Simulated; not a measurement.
LaSe: geometry relaxation

- system: LaSe (2 atoms in the cell)
- method: DFT, PBE, PAW with the program's default frozen-core files, scalar-relativistic, no spin polarisation

The structure was built on a prototype by a generator; it need not be a known phase. It belongs to a series of runs on one base structure; here: bulk cell relaxed. Figures and captions count atoms from 1; the log counts them from 0 in places.

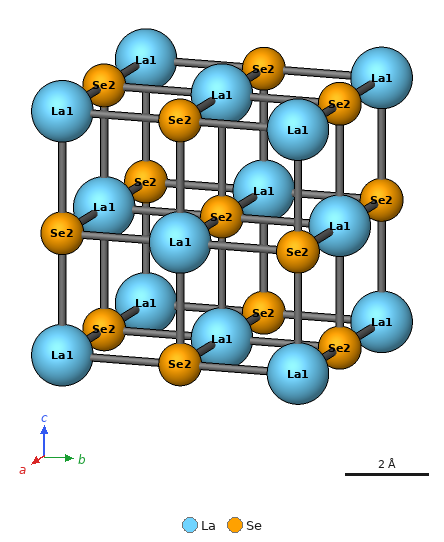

*The starting structure (ball-and-stick view of the cell 4 times as large as that of the calculation, set on its symmetry axes, seen slightly off an axis; atoms are numbered from 1 in the order of the input). An atom can appear more than once, as a periodic image.*

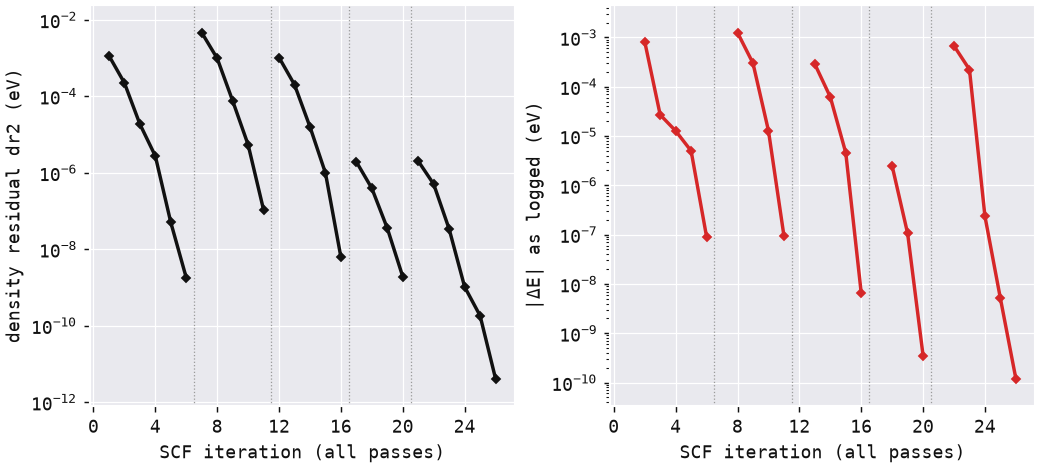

*Convergence of the self-consistent field: density residual dr2 and size of the energy change against the SCF iteration. The dotted lines part the SCF passes of the relaxation: geometry steps, rejected trials and re-solves on a re-selected basis.*

The 5 passes take 4 to 6 iterations each, 26 in all.

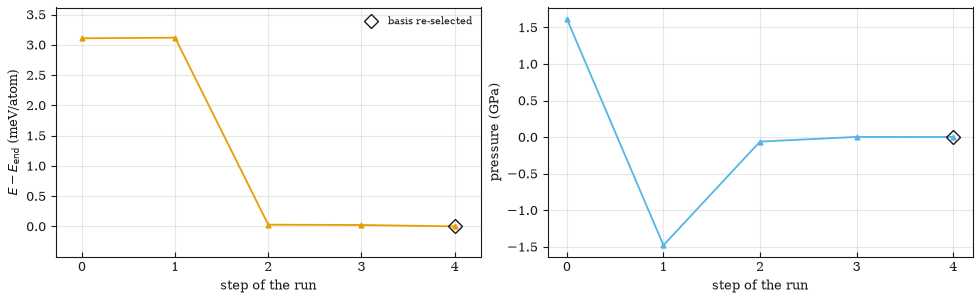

*Progress of the relaxation, step by step (the first geometry is step 0 here and step 1 in the log).*

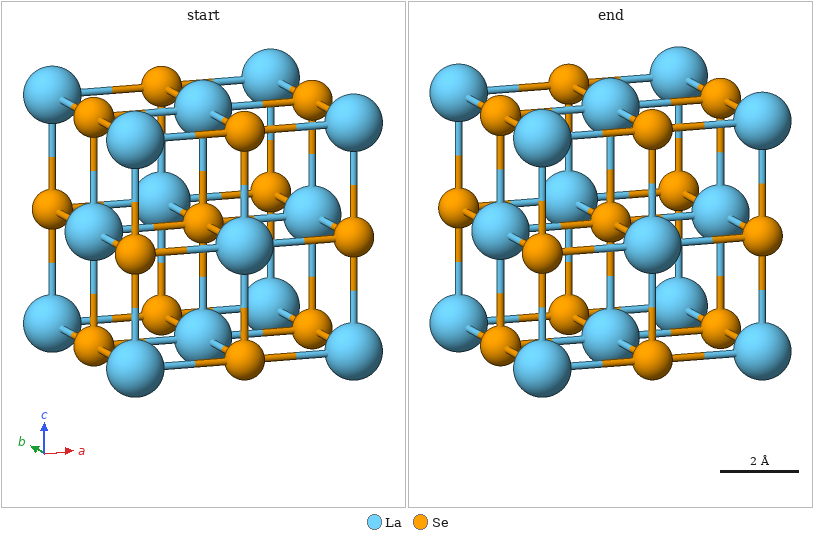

*Before (left) and after (right) the relaxation, at one scale (ball-and-stick view of the cell 4 times as large as that of the calculation, set on its symmetry axes, seen slightly off an axis).*

Over 3 geometry steps the energy falls by 3.1 meV per atom. All forces vanish by symmetry, so only the cell relaxes. The pressure goes from 1.62 to 0.00 GPa. No atom moves by more than 0.005 Å relative to the cell. The volume changes by +2.3 %, with a = b = c 6.060 → 6.105 Å (+0.7 %). Among the contacts that change: La1–Se2 3.030 → 3.053 Å. The space group stays Fm-3m (No. 225). A last SCF at the same geometry on a re-selected plane-wave basis shifts the energy by next to nothing (0.0 meV per atom). (Atoms are counted from 1 in the order of the input.)

These pictures come from the run below.

### Input
```yaml
crystal:
  lattice:
    - [0.0, 3.03, 3.03]
    - [3.03, 0.0, 3.03]
    - [3.03, 3.03, 0.0]
  atoms:
    - { symbol: La, position: [0.0, 0.0, 0.0] }
    - { symbol: Se, position: [0.5, 0.5, 0.5] }
kpoints:
  mp_grid: { grid: [9, 9, 9] }
scf:
  occupations: { method: fermi_dirac, width: 0.02 }
hamiltonian:
  xc: pbe
  pseudopotentials: { kind: paw }
output:
  forces: true
  stress: true
relax:
  f_tol: 0.005
  max_steps: 40
  cell: {}
```

Launch command:
```bash
dft run input.yaml --threads 2 --pin off --max-ram 4096MiB --backend cpu --events-out ev --progress --plain --runs-dir out
```

### Output
```
Engine: dft, aarch64-unknown-linux-gnu
Pseudopotentials: kind: paw
Pseudopotential: La, paw, valence charge 11, recommended cutoff 420 eV (normal), La.paw
Pseudopotential: Se, paw, valence charge 16, recommended cutoff 420 eV (normal), Se.paw
Functional definition: PBE
  parameter kappa = 0.804
  parameter beta = 0.06672455060314922
  exchange = pbe_x(kappa = kappa, mu = beta*pi^2/3)
  correlation = pbe_c(beta = beta)
Crystal: 2 atoms, lattice volume = 55.636 Å³
Basis set: ecut = 420 eV, 1067 PW (Γ), exchange–correlation on 60×60×60 points (8 copies of the dense FFT grid, shifted against one another)
Bands: 18, of which v1, the nominal top of the filled ones, is band 14 counted from 1 (13 counted from 0)
Symmetry: 48 space group operations
Space group: Fm-3m (ITA 225), of the structure as read, at distance tolerance 3.8e-5 Å
k-points: 35 of 729
Non-local potential: La, projectors of the file, l = 0: 3, l = 1: 2, l = 2: 2, l = 3: 3
Non-local potential: Se, projectors of the file, l = 0: 2, l = 1: 2, l = 2: 3, l = 3: 1
PAW form: soft (Blöchl's): semilocal exchange-correlation on the pseudo side does not see the compensation charge
PAW one-centre angular grid: La, 590 points (default); XC on 64 Gauss nodes
PAW one-centre angular grid: Se, 590 points (default); XC on 64 Gauss nodes
Initial density: superposition of atomic densities (neutral atoms: chi_scale 0, normalization atom), corrected by the library's trained network
Initial wavefunctions: pseudopotential atomic-orbital guess
Functional: x = pbe(κ = 0.804, μ = 0.2195149727645171), c = pbe(β = 0.06672455060314922)
SCF iter   1: F=—  HF=-11723.160959 eV  |F-HF|=—  |Δ(HF+E_count)|=         —  Δρ=1.41e-3  dr2=1.15e-3  ethr=1.77e-3  ⟨swp⟩=4.2  Hψ=2537  notcnv=0
preconditioner: auto → none  [insulator: Δε(μ)=0.079 eV  Ē_g=11.600 eV  σ=0.020 eV  W_gap=0.75  n_scr=14 (ndim 8)  ℏωp=19.3 eV  f_vac=0.000  D(μ)=1.17/eV (n_scr^D=8)  ε∞_Penn≈3.8]
SCF iter   2: F=—  HF=-11723.160138 eV  |F-HF|=—  |Δ(HF+E_count)|=   8.21e-4  Δρ=5.75e-4  dr2=2.23e-4  ethr=4.26e-6  ⟨swp⟩=2.7  Hψ=1410  notcnv=0  defer=4
SCF iter   3: F=—  HF=-11723.160111 eV  |F-HF|=—  |Δ(HF+E_count)|=   2.69e-5  Δρ=2.75e-4  dr2=1.87e-5  ethr=8.27e-7  ⟨swp⟩=2.6  Hψ=1171  notcnv=0  defer=4
SCF iter   4: F=—  HF=-11723.160124 eV  |F-HF|=—  |Δ(HF+E_count)|=   1.27e-5  Δρ=1.15e-4  dr2=2.72e-6  ethr=6.93e-8  ⟨swp⟩=2.7  Hψ=1007  notcnv=0  defer=4
iter 5 did not close the SCF: its close was put off for the readings that it lacked (scf_convergence_deferred on its scf_iter line)
SCF iter   5: F=-11723.160129 eV  HF=-11723.160129 eV  |F-HF|=8.31e-8  |Δ(HF+E_count)|=   4.99e-6  Δρ=1.44e-5  dr2=4.99e-8  ethr=1.01e-8  ⟨swp⟩=2.0  Hψ=902  notcnv=0  defer=4
SCF iter   6: F=-11723.160129 eV  HF=-11723.160129 eV  |F-HF|=1.28e-9  |Δ(HF+E_count)|=   9.08e-8  Δρ=2.51e-6  dr2=1.78e-9  ethr=1.85e-10  ⟨swp⟩=3.0  Hψ=2513  notcnv=0
SCF 1 converged in 6 iterations: F = -11723.160129 eV  dr2 = 1.78e-9
  greatest PAW one-centre occupation: 1.000 electrons in one spin orbital (limit 2), on the Se atom at site 1 (counted from 0), in its partial waves of l = 2
relax step   1: F+E_penalty+E_count = -11723.16012926 eV  Δ(F+E_penalty+E_count) = +0.000e0 eV  max|allowed force component| = 3.813e-29 eV/Å  Δτ_max = 0.0000 Å  P = +1.617 GPa  Ω = 55.636 Å³  (6 SCF iters, dr2 threshold 1.00e-7 eV, accepted)
Crystal: 2 atoms, lattice volume = 58.197 Å³
Basis set: ecut = 420 eV, 1139 PW (Γ), exchange–correlation on 60×60×60 points (8 copies of the dense FFT grid, shifted against one another)
Initial density: handed on by an earlier stage of this run
Initial wavefunctions: those handed on with the density
iter 1 solved again at ethr=1.70e-5 eV; its pass at ethr=3.10e-3 eV (dr2=4.58e-3 eV) is discarded
SCF iter   1: F=—  HF=-11723.161668 eV  |F-HF|=—  |Δ(HF+E_count)|=         —  Δρ=2.02e-3  dr2=4.62e-3  ethr=1.70e-5  ⟨swp⟩=1.2  Hψ=4821  notcnv=0
preconditioner: auto → none  [insulator: Δε(μ)=0.080 eV  Ē_g=11.494 eV  σ=0.020 eV  W_gap=0.76  n_scr=14 (ndim 8)  ℏωp=18.9 eV  f_vac=0.000  D(μ)=1.17/eV (n_scr^D=8)  ε∞_Penn≈3.7]
SCF iter   2: F=—  HF=-11723.160422 eV  |F-HF|=—  |Δ(HF+E_count)|=   1.25e-3  Δρ=1.15e-3  dr2=9.80e-4  ethr=1.70e-5  ⟨swp⟩=3.5  Hψ=1213  notcnv=0
SCF iter   3: F=—  HF=-11723.160122 eV  |F-HF|=—  |Δ(HF+E_count)|=   3.00e-4  Δρ=3.77e-4  dr2=7.58e-5  ethr=3.63e-6  ⟨swp⟩=2.8  Hψ=1259  notcnv=0
SCF iter   4: F=—  HF=-11723.160109 eV  |F-HF|=—  |Δ(HF+E_count)|=   1.29e-5  Δρ=1.12e-4  dr2=5.37e-6  ethr=2.81e-7  ⟨swp⟩=2.1  Hψ=772  notcnv=0
SCF iter   5: F=-11723.160109 eV  HF=-11723.160109 eV  |F-HF|=1.80e-7  |Δ(HF+E_count)|=   9.58e-8  Δρ=1.41e-5  dr2=1.06e-7  ethr=7.41e-10  ⟨swp⟩=3.8  Hψ=2946  notcnv=0
SCF 2 converged in 5 iterations: F = -11723.160109 eV  dr2 = 1.06e-7
relax step   2: F+E_penalty+E_count = -11723.16010932 eV  Δ(F+E_penalty+E_count) = +1.994e-5 eV  max|allowed force component| = 5.916e-30 eV/Å  Δτ_max = 0.0000 Å  P = -1.479 GPa  Ω = 58.197 Å³  energy of the carried Pulay correction = -9.483e-5 eV  (5 SCF iters, dr2 threshold 2.00e-7 eV, accepted)
Crystal: 2 atoms, lattice volume = 56.945 Å³
iter 1 solved again at ethr=3.68e-6 eV; its pass at ethr=3.10e-3 eV (dr2=9.94e-4 eV) is discarded
SCF iter   1: F=—  HF=-11723.166640 eV  |F-HF|=—  |Δ(HF+E_count)|=         —  Δρ=9.68e-4  dr2=1.03e-3  ethr=3.68e-6  ⟨swp⟩=1.9  Hψ=4712  notcnv=0
preconditioner: auto → none  [insulator: Δε(μ)=0.078 eV  Ē_g=11.506 eV  σ=0.020 eV  W_gap=0.75  n_scr=14 (ndim 8)  ℏωp=19.1 eV  f_vac=0.000  D(μ)=1.18/eV (n_scr^D=8)  ε∞_Penn≈3.7]
SCF iter   2: F=—  HF=-11723.166353 eV  |F-HF|=—  |Δ(HF+E_count)|=   2.87e-4  Δρ=5.32e-4  dr2=2.00e-4  ethr=3.68e-6  ⟨swp⟩=2.1  Hψ=971  notcnv=0
SCF iter   3: F=—  HF=-11723.166291 eV  |F-HF|=—  |Δ(HF+E_count)|=   6.19e-5  Δρ=1.79e-4  dr2=1.58e-5  ethr=7.42e-7  ⟨swp⟩=2.7  Hψ=1200  notcnv=0
SCF iter   4: F=—  HF=-11723.166287 eV  |F-HF|=—  |Δ(HF+E_count)|=   4.58e-6  Δρ=4.84e-5  dr2=9.79e-7  ethr=5.85e-8  ⟨swp⟩=2.1  Hψ=807  notcnv=0
SCF iter   5: F=-11723.166287 eV  HF=-11723.166287 eV  |F-HF|=3.91e-9  |Δ(HF+E_count)|=   6.56e-9  Δρ=4.58e-6  dr2=6.14e-9  ethr=7.41e-10  ⟨swp⟩=4.7  Hψ=2272  notcnv=0
SCF 3 converged in 5 iterations: F = -11723.166287 eV  dr2 = 6.14e-9
relax step   3: F+E_penalty+E_count = -11723.16628652 eV  Δ(F+E_penalty+E_count) = -6.177e-3 eV  max|allowed force component| = 2.235e-29 eV/Å  Δτ_max = 0.0000 Å  P = -0.062 GPa  Ω = 56.945 Å³  energy of the carried Pulay correction = -4.900e-5 eV  (5 SCF iters, dr2 threshold 2.00e-7 eV, accepted)
Crystal: 2 atoms, lattice volume = 56.892 Å³
iter 1 solved again at ethr=7.07e-9 eV; its pass at ethr=3.10e-3 eV (dr2=1.91e-6 eV) is discarded
SCF iter   1: F=—  HF=-11723.166301 eV  |F-HF|=—  |Δ(HF+E_count)|=         —  Δρ=4.25e-5  dr2=1.92e-6  ethr=7.07e-9  ⟨swp⟩=2.0  Hψ=4563  notcnv=0
preconditioner: auto → none  [insulator: Δε(μ)=0.079 eV  Ē_g=11.519 eV  σ=0.020 eV  W_gap=0.75  n_scr=14 (ndim 8)  ℏωp=19.1 eV  f_vac=0.000  D(μ)=1.18/eV (n_scr^D=8)  ε∞_Penn≈3.7]
SCF iter   2: F=—  HF=-11723.166298 eV  |F-HF|=—  |Δ(HF+E_count)|=   2.47e-6  Δρ=2.35e-5  dr2=3.90e-7  ethr=7.07e-9  ⟨swp⟩=2.0  Hψ=792  notcnv=0
SCF iter   3: F=—  HF=-11723.166298 eV  |F-HF|=—  |Δ(HF+E_count)|=   1.06e-7  Δρ=8.58e-6  dr2=3.52e-8  ethr=1.44e-9  ⟨swp⟩=3.0  Hψ=1107  notcnv=0
SCF iter   4: F=-11723.166298 eV  HF=-11723.166298 eV  |F-HF|=3.58e-10  |Δ(HF+E_count)|=  3.53e-10  Δρ=2.16e-6  dr2=1.90e-9  ethr=3.52e-11  ⟨swp⟩=4.1  Hψ=2189  notcnv=0
SCF 4 converged in 4 iterations: F = -11723.166298 eV  dr2 = 1.90e-9
relax step   4: F+E_penalty+E_count = -11723.16629833 eV  Δ(F+E_penalty+E_count) = -1.182e-5 eV  max|allowed force component| = 8.612e-30 eV/Å  Δτ_max = 0.0000 Å  P = +0.002 GPa  Ω = 56.892 Å³  energy of the carried Pulay correction = -4.703e-5 eV  (4 SCF iters, dr2 threshold 9.49e-9 eV, accepted)
Initial wavefunctions: pseudopotential atomic-orbital guess (no wavefunctions were taken with the density)
iter 1 solved again at ethr=7.85e-8 eV; its pass at ethr=3.10e-3 eV (dr2=2.12e-5 eV) is discarded
SCF iter   1: F=—  HF=-11723.165448 eV  |F-HF|=—  |Δ(HF+E_count)|=         —  Δρ=4.09e-4  dr2=2.01e-6  ethr=7.85e-8  ⟨swp⟩=3.0  Hψ=4451  notcnv=0
preconditioner: auto → none  [insulator: Δε(μ)=0.079 eV  Ē_g=11.520 eV  σ=0.020 eV  W_gap=0.75  n_scr=14 (ndim 8)  ℏωp=19.1 eV  f_vac=0.000  D(μ)=1.18/eV (n_scr^D=8)  ε∞_Penn≈3.7]
SCF iter   2: F=—  HF=-11723.166121 eV  |F-HF|=—  |Δ(HF+E_count)|=   6.73e-4  Δρ=2.04e-4  dr2=5.01e-7  ethr=7.43e-9  ⟨swp⟩=1.9  Hψ=739  notcnv=0
SCF iter   3: F=—  HF=-11723.166343 eV  |F-HF|=—  |Δ(HF+E_count)|=   2.23e-4  Δρ=9.17e-6  dr2=3.35e-8  ethr=1.86e-9  ⟨swp⟩=2.0  Hψ=770  notcnv=0
SCF iter   4: F=—  HF=-11723.166344 eV  |F-HF|=—  |Δ(HF+E_count)|=   2.36e-7  Δρ=1.48e-6  dr2=1.03e-9  ethr=1.24e-10  ⟨swp⟩=2.1  Hψ=965  notcnv=0
SCF iter   5: F=—  HF=-11723.166344 eV  |F-HF|=—  |Δ(HF+E_count)|=   5.09e-9  Δρ=4.84e-7  dr2=1.81e-10  ethr=3.81e-12  ⟨swp⟩=2.0  Hψ=1101  notcnv=0
SCF iter   6: F=-11723.166344 eV  HF=-11723.166344 eV  |F-HF|=1.09e-11  |Δ(HF+E_count)|=  1.20e-10  Δρ=1.06e-7  dr2=4.09e-12  ethr=1.00e-12  ⟨swp⟩=4.2  Hψ=2850  notcnv=0
SCF 5 converged in 6 iterations: F = -11723.166344 eV  dr2 = 4.09e-12
relax step   5: F+E_penalty+E_count = -11723.16634353 eV  Δ(F+E_penalty+E_count) = -4.520e-5 eV  max|allowed force component| = 9.926e-30 eV/Å  Δτ_max = 0.0000 Å  P = +0.002 GPa  Ω = 56.892 Å³  stress off target by 1.96e-3 GPa  SCF on the basis re-selected at this cell (its energy is not comparable with the rows above)  (6 SCF iters)
basis re-selected at this cell: Δ(F+E_penalty+E_count) = -4.520e-5 eV, ΔP = -0.001 GPa vs the last step (what re-selecting the basis moved, of the pressure what is left beyond the Pulay correction that the steps carried, after the strain that the cell walked since its last selection, with what the two solves' SCF thresholds leave and, on support functions, any second-order correction that the steps lacked; it is no measure of the basis error at this ecutwfc). This SCF's stress stands 1.96e-3 GPa from its target on what of the cell is left free (relax.cell.stress_tol is 5.00e-2 GPa) and its largest allowed force component is 9.93e-30 eV/Å (relax.f_tol is 5.00e-3 eV/Å): within both
SCF converged after 6 iterations
Free energy (F): -11723.166344 eV
Harris-Foulkes:  -11723.166344 eV  (|F-HF|=1.09e-11)
Internal energy: -11723.164707 eV  (E = F + TS)
E sigma→0 (E₀):  -11723.165525 eV
Entropy (-TS):   -0.001636 eV (-0.818 meV/atom)
Fermi energy:    11.887770 eV
--- Per-component energies (eV) ---
  E_band       = -385.051329
  E_kinetic    = 311.762372
  E_local      = -2838.542485  (includes V_loc(G=0)·N_el)
  E_nonlocal   = -499.405910
  E_hartree    = 1366.738758
  E_xc         = -244.456091
  E_vxc        = -247.059072  (∫ρ·V_xc dr)
  E_paw        = -7328.517127  (= ΣΔE_a)
  E_vpaw       = 154.716933  (= ΣTr[D̂ρ^β])
  E_aug_tail   = -0.000594  (compensation charges beyond the density's cutoff)
  E_ewald      = -2490.743631
  E_smearing   = -0.001636  (= −TS)
  E_closure    = 0.000000  (closes the sum)
  Σ components = -11723.166344   (vs F -11723.166344, Δ=0.00e0)
--- Forces (eV/Å), atoms counted from 1 ---
  atom   1  La    -0.00000000     0.00000000     0.00000000
  atom   2  Se     0.00000000    -0.00000000     0.00000000
  max |Σ_I F_I| component: 1.59e-29 eV/Å
--- Stress (GPa, compression-positive) ---
        0.001955      -0.000000      -0.000000
       -0.000000       0.001955      -0.000000
       -0.000000      -0.000000       0.001955
  P = ⅓ Tr σ = 0.0020 GPa (0.020 kbar)
--- Relaxed structure (4 steps of the walk, 4 accepted, 1 SCFs on fresh bases) ---
  F+E_penalty+E_count = -11723.16634353 eV   max|allowed force component| = 9.926e-30 eV/Å   (the final SCF, on the basis selected at the relaxed cell)
  cell:  # Å, volume = 56.8917 Å³
    - [-1.528611609868677e-33, 3.052621326073621, 3.052621326073621]
    - [3.052621326073621, -2.038148813158236e-33, 3.052621326073621]
    - [3.052621326073621, 3.052621326073621, -1.4267041692107653e-33]
  atoms:
    - { symbol: La, position: [-5.720583993228685e-34, 4.66121658707509e-34, 2.5424817747677673e-34] }
    - { symbol: Se, position: [0.5, 0.5, 0.5] }
```

### Trajectory as extended XYZ (Å, eV, eV/Å), 5 frames, from step=1 to step=5
```
2
Lattice="0.0000 3.0300 3.0300 3.0300 0.0000 3.0300 3.0300 3.0300 0.0000" Properties=species:S:1:pos:R:3:forces:R:3 step=1 energy=-11723.16013 pressure_GPa=1.62
La    0.0000    0.0000    0.0000    0.0000   0.0000   0.0000
Se    3.0300    3.0300    3.0300    0.0000   0.0000   0.0000
2
Lattice="0.0000 3.0758 3.0758 3.0758 0.0000 3.0758 3.0758 3.0758 0.0000" Properties=species:S:1:pos:R:3:forces:R:3 step=2 energy=-11723.16011 pressure_GPa=-1.48
La    0.0000    0.0000    0.0000    0.0000   0.0000   0.0000
Se    3.0758    3.0758    3.0758    0.0000   0.0000   0.0000
2
Lattice="0.0000 3.0536 3.0536 3.0536 0.0000 3.0536 3.0536 3.0536 0.0000" Properties=species:S:1:pos:R:3:forces:R:3 step=3 energy=-11723.16629 pressure_GPa=-0.06
La    0.0000    0.0000    0.0000    0.0000   0.0000   0.0000
Se    3.0536    3.0536    3.0536    0.0000   0.0000   0.0000
2
Lattice="0.0000 3.0526 3.0526 3.0526 0.0000 3.0526 3.0526 3.0526 0.0000" Properties=species:S:1:pos:R:3:forces:R:3 step=4 energy=-11723.16630 pressure_GPa=0.00
La    0.0000    0.0000    0.0000    0.0000   0.0000   0.0000
Se    3.0526    3.0526    3.0526    0.0000   0.0000   0.0000
2
Lattice="0.0000 3.0526 3.0526 3.0526 0.0000 3.0526 3.0526 3.0526 0.0000" Properties=species:S:1:pos:R:3:forces:R:3 step=5 energy=-11723.16634 pressure_GPa=0.00
La    0.0000    0.0000    0.0000    0.0000   0.0000   0.0000
Se    3.0526    3.0526    3.0526    0.0000   0.0000   0.0000
```

### Summary

- outcome: converged
- space group (tolerance 0.01 Å): Fm-3m (225)
- electrons treated: 27
- free energy: −11723.1663 eV
- Fermi energy: 11.888 eV
- pressure: 0.00 GPa
- final volume: 56.89 Å³
- largest force (length of the vector) at the end: under 0.001 eV/Å
- final cell: a = 4.317 Å, b = 4.317 Å, c = 4.317 Å, α = 60.00°, β = 60.00°, γ = 60.00°
- hardware: 2 threads of Arm Neoverse V2, 24 GiB of memory available, shared host
- wall time: 3.9 s (CPU time 7.3 s)
- peak memory: 0.37 GiB
